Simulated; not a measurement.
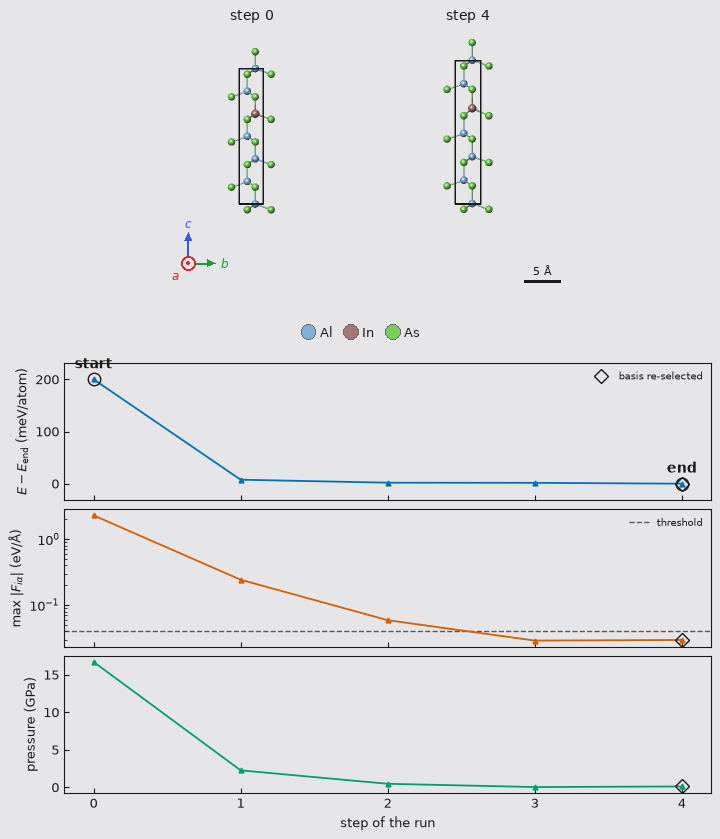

First and last geometry of a relaxation of a crystal of Al5InAs6 (a generated structure, set up in P3m1) (coarse preliminary run), with the history of the run. Style: ball-and-stick. Shown: the cell of the calculation, along the a axis.

The calculation used an electronic-structure code, DFT PBE, scalar-relativistic, plane waves, PAW. Settings: plane-wave cutoff 420 eV; k-point mesh 6 × 6 × 1; occupations gaussian; smearing width 0.1 eV; no spin polarisation; cell and atoms relaxed; force threshold 0.04 eV/Å; at most 70 steps.

### Did the run converge, and what did it change?

It converged. Over 3 accepted moves (4 points after the start) the energy falls by 200 meV per atom. The largest force component goes from 2.3 to 0.03 eV/Å. The pressure goes from 16.72 to 0.12 GPa. At 1 point the geometry stayed and the basis and grid were re-selected for the new cell (energy shift of 1.6 meV per atom at most each time). The largest move relative to the cell is that of an As atom, 0.19 Å along −c. Largest moves by element: As 0.19 Å, Al 0.14 Å, In 0.03 Å. The drawn cell changes as follows: a = b 3.866 → 4.091 Å (+5.8 %), c 19.069 → 20.186 Å (+5.9 %); the volume changes by +18.5 %. Some distances before and after: As–In 2.379 → 2.661 Å, As–In 2.371 → 2.589 Å, Al–As 2.371 → 2.497 Å, Al–As 2.379 → 2.470 Å. Bond angles that change, for instance: As–In–As 109.2° → 104.4°, In–As–In 109.2° → 104.4°, As–In–As 109.7° → 114.2°. The space group stays P3m1 (No. 156). The run took 77 s on 1 thread of Arm Neoverse V1, on a shared host, peak memory 0.52 GiB.

| step | E − E(0), meV/atom | largest force component, eV/Å | pressure, GPa | volume, Å³/atom | note |
| --- | --- | --- | --- | --- | --- |
| 0 | 0.00 | 2.3055 | 16.72 | 20.569 |  |
| 1 | -192.54 | 0.2430 | 2.26 | 23.605 |  |
| 2 | -198.25 | 0.0590 | 0.47 | 24.219 |  |
| 3 | -198.53 | 0.0289 | 0.03 | 24.384 |  |
| 4 | -200.16 | 0.0296 | 0.12 | 24.384 | same geometry, new basis |
